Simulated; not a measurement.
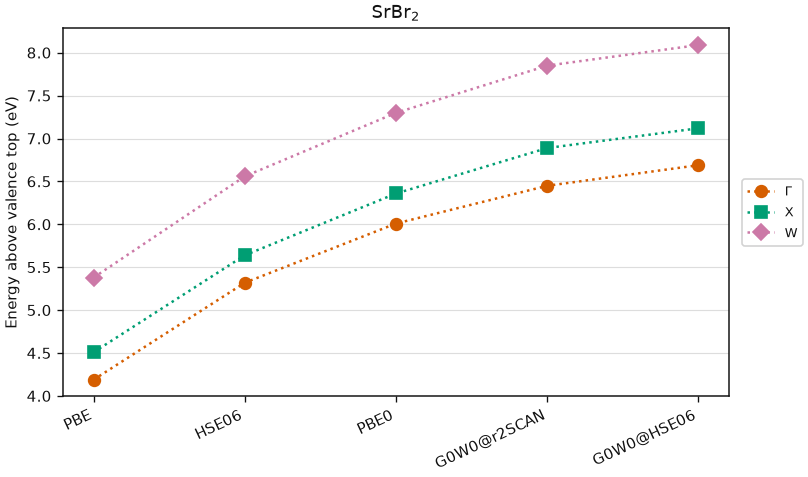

Lowest conduction level at each named k point, counted from the valence-band top at X, by several methods on one cell of fluorite-type SrBr2, space group Fm-3m, 3 atoms in the primitive cell, relaxed with r2SCAN; cubic a = 7.405 Å. All runs are without spin-orbit coupling and carry no moments.

How do the methods rank at Γ?

From low to high: PBE 4.19, HSE06 5.32, PBE0 6.01, G0W0@r2SCAN 6.45, G0W0@HSE06 6.69 eV.

Do the methods agree on which of these conduction levels is lowest?

Yes: all put it at Γ.

```
     method  program  Γ (eV)  X (eV)  W (eV)
        PBE  unnamed    4.19    4.51    5.38
      HSE06  unnamed    5.32    5.64    6.56
       PBE0  unnamed    6.01    6.36    7.30
G0W0@r2SCAN  unnamed    6.45    6.89    7.85
 G0W0@HSE06  unnamed    6.69    7.12    8.09
```

Settings. PBE: built-in PAW set, 6×6×6 k mesh, 420 eV cutoff, Fermi-Dirac smearing of 0.02 eV. HSE06: built-in PAW set, 4×4×4 k mesh, 420 eV cutoff, fixed occupations. PBE0: built-in PAW set, 4×4×4 k mesh, 420 eV cutoff, fixed occupations. G0W0@r2SCAN: r2SCAN, built-in PAW set, 4×4×4 k mesh, 500 eV cutoff, fixed occupations, G0W0 with empty bands 381, screening cutoff 140 eV and frequency treatment contour deformation. G0W0@HSE06: HSE06, built-in PAW set, 4×4×4 k mesh, 420 eV cutoff, fixed occupations, G0W0 with empty bands 381, screening cutoff 140 eV and frequency treatment contour deformation.

These are five of the 11 methods that were run on this cell. Spin-orbit coupling is left out, which matters for Br. The cell was built by a generator and needn't be a form met in nature. HSE06, PBE0, G0W0@r2SCAN and G0W0@HSE06: the PAW data sets were made with another functional. LDA, GGA and most meta-GGA functionals understate gaps. The GW values are at finite bands, cutoffs and mesh, short of the basis limit.

Cost: 5 timed runs behind this (inputs of 3 atoms) took 1.4 s to 2.4 min of wall time each (median 30 s), on 2 threads of Intel Xeon 6975P-C (Granite Rapids), where recorded. Of these: PBE band structure, 1.4 s; HSE06 single point, 26 s; PBE0 single point, 30 s. Launch command of the longest: `dft run input.yaml --threads 2 --pin off --max-ram 3686MiB --backend cpu --events-out ev --progress --plain --runs-dir out`. This isn't a like-for-like benchmark. Some hosts were shared, and the program was a development build.
